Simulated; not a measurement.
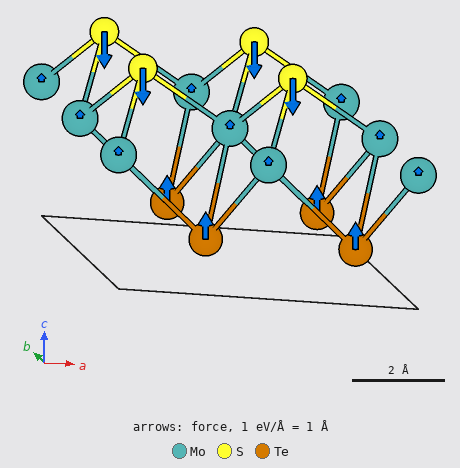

Starting geometry of a slab of composition TeMoS with the computed forces as blue arrows. Style: ball-and-stick. Shown: the 2 × 2 repeat of the cell, outlined in the plane, without the vacuum, slightly off an axis.

Case: biaxial strain +0.040, atoms relaxed.

Theory: DFT PBE+D3(BJ), scalar-relativistic, plane waves, PAW. (plane-wave cutoff 420 eV; k-point mesh 12 × 12 × 1; occupations gaussian; smearing width 0.02 eV; no spin polarisation; atoms relaxed in a fixed cell; force threshold 0.01 eV/Å; at most 40 steps)

### Is this structure relaxed? If not, where do the atoms go?

It isn't relaxed: the largest force vector, on the S atom, is 0.85 eV/Å. The atoms end up moving mostly along the starting forces (cosine between the two patterns 0.98). The S atom moves most relative to the layer's centre: 0.069 Å along the normal (−c). By element the largest moves are S 0.069 Å, Te 0.066 Å, Mo 0.003 Å. The lattice vectors keep their values. Some distances before and after: Mo–Te 2.823 → 2.778 Å, Mo–S 2.462 → 2.420 Å. After 3 accepted moves (4 points after the start) the energy has fallen by 52.0 meV per cell of the calculation. Largest force component: 0.85 eV/Å at the start, 0.00066 eV/Å at the end. The line search rejected the trial step at point 1 of the run, counted from 0.

Cost: the PBE+D3(BJ) relaxation behind this (3 atoms in its input) took 13 s of wall time on 2 threads (processor not recorded). Command: `dft run input.yaml --threads 2 --pin off --max-ram 6144MiB --backend cpu --events-out ev --progress --plain --runs-dir out`. The program was a development build.
